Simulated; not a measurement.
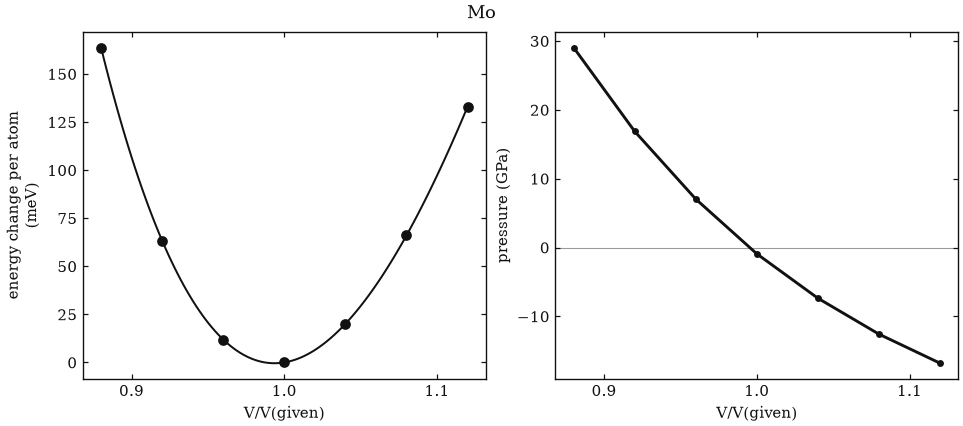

The plot gives the computed energy change per atom and pressure against V/V(given) for Mo, space group Pm-3m (No. 221).

Cell as given: a = 2.614 Å, b = 2.614 Å, c = 2.614 Å, α = 90.00°, β = 90.00°, γ = 90.00°; 1 atom.

How it was computed, with an electronic-structure code: plane-wave DFT, scalar-relativistic PAW made under PBE with cores redone for the functional, no dispersion; the given relaxed cell is scaled uniformly, energy at zero smearing counts from the unscaled cell, pressure at the given Fermi-Dirac smearing is positive in compression. Level: revPBE, no spin polarisation.

wave cutoff 420 eV; smearing width 0.1 eV; k mesh 14×14×14.

V(given) is 17.86 Å³/atom.

Q: What equilibrium volume and bulk modulus follow from the curve?

A: A third-order Birch–Murnaghan fit gives V0 = 17.74 Å³/atom, B0 = 184 GPa and B′ = 4.2.

Q: How does the pressure vary with V/V(given)?

A: It falls from 29.06 GPa at V/V(given) 0.88 to −16.81 GPa at 1.12, and changes sign near 1.00.

The computed values:

| V/V(given) | energy change per atom (meV) | pressure (GPa) |
| --- | --- | --- |
| 0.88 | 164 | 29.06 |
| 0.92 | 63 | 16.88 |
| 0.96 | 12 | 7.04 |
| 1.00 | 0 | −0.92 |
| 1.04 | 20 | −7.37 |
| 1.08 | 66 | −12.59 |
| 1.12 | 133 | −16.81 |

Timing: 7 timed runs behind this (revPBE equation of state) took 0.79 to 1.1 s of wall time each (median 0.84 s), on 2 threads (processor not recorded). The program was a development build.
